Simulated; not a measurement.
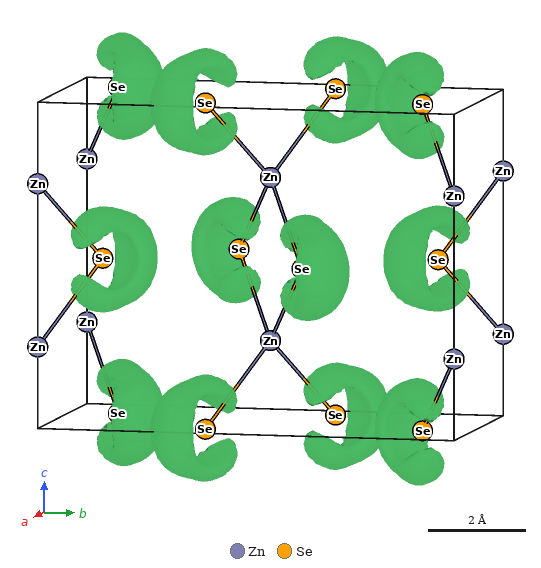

Figure 1: ZnSe₂. Isosurface of the electron localisation function at 0.8 (green), seen slightly off an axis. Core shells and regions of very low density are left out. Sticks mark near contacts.

Space group Ibam; a cell that goes back to a database of computed crystals (as listed there, or changed since), not necessarily the ambient phase; started from the SiS2-72 prototype, which need not be the ambient phase.

Theory: DFT, PBEsol, plane waves, PAW.

In a PAW calculation such maps are meaningful between the atoms, not at the nuclei.

Q: What do the ELF domains correspond to?

A: At this value the surface marks out eight regions wrapped around Se (the valence shell of each), counted in one cell of 12 atoms. Regions shared between cells count once. Profiles from the grid: Se–Se (2.47 Å): the ELF peaks at about 0.70 between the atoms. Zn–Se (2.47 Å): the ELF is about 0.60 at the midpoint.

Q: Does the calculation give a band gap?

A: It is gapped, with a Kohn–Sham gap of 0.59 eV on the k-point mesh, an upper bound to the gap of this method.

The PBEsol relaxation behind this (6 atoms in its input) needed 3.3 min of wall time on 2 threads of Arm Neoverse V2, with a peak memory of 0.59 GiB. Launch command: `dft run input.yaml --threads 2 --pin off --max-ram 2211MiB --backend cpu --events-out ev --progress --plain --runs-dir out`. The host was shared with other jobs. The program was a development build.
